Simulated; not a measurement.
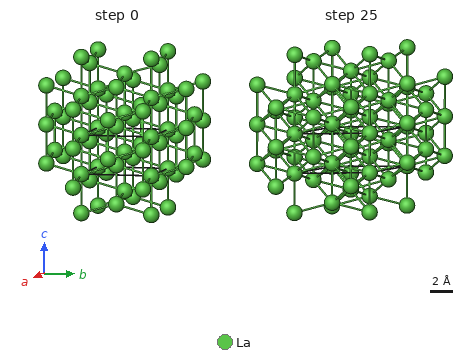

The structure of solid La (a generated structure, set up in I4_1/amd) before (left) and after (right) a relaxation, at one scale.

Style: ball-and-stick. Shown: the conventional cell (2 times the calculation's cell), repeated 1 × 1 × 2 with one cell outlined, slightly off an axis. Lengths and directions refer to the drawn axes.

Phase: beta-Sn type.

Theory: DFT, PBE, plane waves (420 eV) with PAW, scalar-relativistic.

Input file:
```yaml
crystal:
  lattice:
    - [-3.3012070246, 3.3012070246, 1.8024590354]
    - [3.3012070246, -3.3012070246, 1.8024590354]
    - [3.3012070246, 3.3012070246, -1.8024590354]
  atoms:
    - { symbol: La, position: [0.0, 0.0, 0.0], spin: 1.0 }
    - { symbol: La, position: [0.75, 0.25, 0.5], spin: 1.0 }
hamiltonian:
  xc: pbe
  pseudopotentials:
    kind: paw
    paw:
      La: "pseudopotentials/La.paw"
basis:
  ecutwfc: 420
  fft_grid_basis: typed
kpoints:
  mp_grid: { grid: [10, 10, 7], shift: [0, 0, 0] }
magnetization:
  spin_polarized: true
scf:
  occupations: { method: fermi_dirac, width: 0.05 }
relax:
  max_steps: 60
  f_tol: 0.01
  cell: {}
```

Run as
```bash
dft run input.yaml --threads 2 --pin off --max-ram 6144MiB --backend cpu --events-out ev --progress --plain --runs-dir out
```

### Describe what moved and what it gained.

The energy falls by 251 meV per atom in 21 accepted moves (25 points after the start). The largest force component goes from 0.0016 to 0.00041 eV/Å. The pressure goes from −1.76 to 0.01 GPa. The line search rejected the trial steps at points 6, 9 of the run, counted from 0. At 2 points the geometry stayed and the basis and grid were re-selected for the new cell (energy shift of 14.6 meV per atom at most each time). The largest moves relative to the cell, 0.005 Å, are those of La1 and La2. La2 goes along [−1 1 0]. The drawn cell changes as follows: a = b 6.602 → 6.907 Å (+4.6 %), c 3.605 → 3.653 Å (+1.3 %), α 90.0° → 89.8°, β 90.0° → 89.8°, γ 90.0° → 123.0°; the volume changes by −7.0 %. Among the contacts that change: La1–La1 5.004 → 3.755 Å, La1–La1 (another image) 5.004 → 3.784 Å, La1–La2 3.422 → 3.584 Å, La1–La2 (another image) 3.422 → 3.560 Å. New bonds form: La1–La1 (5.00 → 3.76 Å), La1–La1 (5.00 → 3.78 Å), La2–La2 (5.00 → 3.76 Å), La2–La2 (5.00 → 3.78 Å). Among the angles between lasting bonds that change: La2–La1–La2 94.0° → 125.0°, La2–La1–La2 94.0° → 63.7°. The space group (tolerance 0.01 Å) goes from I4_1/amd (No. 141) to C2/c (No. 15). The program noted that the starting moments weren't kept. The run took 10 min on 2 threads of Arm Neoverse V1, with other jobs on the host, peak memory 0.68 GiB.
